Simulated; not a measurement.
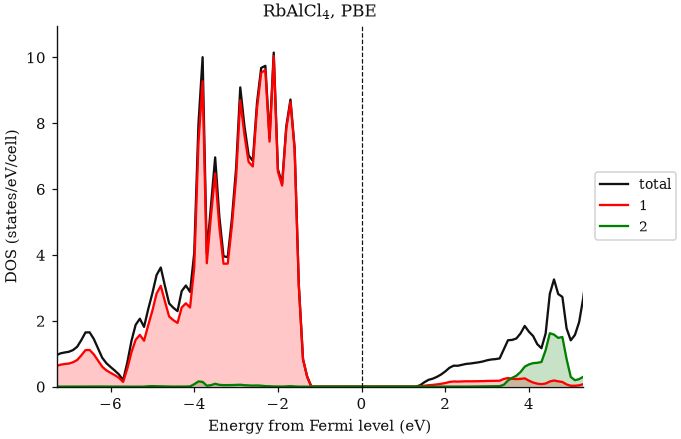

Density of states. Energies are counted from the Fermi level. The partial curves are projected on Löwdin-orthogonalised atomic shells.

Calculation on RbAlCl4, space group P4/mmm (No. 123), 6 atoms in the cell.

DFT PBE, scalar-relativistic, plane waves, PAW, no spin polarisation, 6×6×4 k mesh, 420 eV cutoff, Gaussian smearing of 0.02 eV.

> Assign each number in the legend. The candidates: Cl 3p, Rb 5s.

1 is Cl 3p; 2 is Rb 5s.

> Metal or insulator, going by the density of states?

There is a gap; over the k points computed it is 2.58 eV.

The structure is an invented one, so it need not be a known or stable phase.

The PBE single point behind this (6 atoms in its input) needed 46 s of wall time on one thread of AMD EPYC 9R14 (Zen 4), with a peak memory of 0.72 GiB. The host was shared, so the time is rough. The program was a development build.
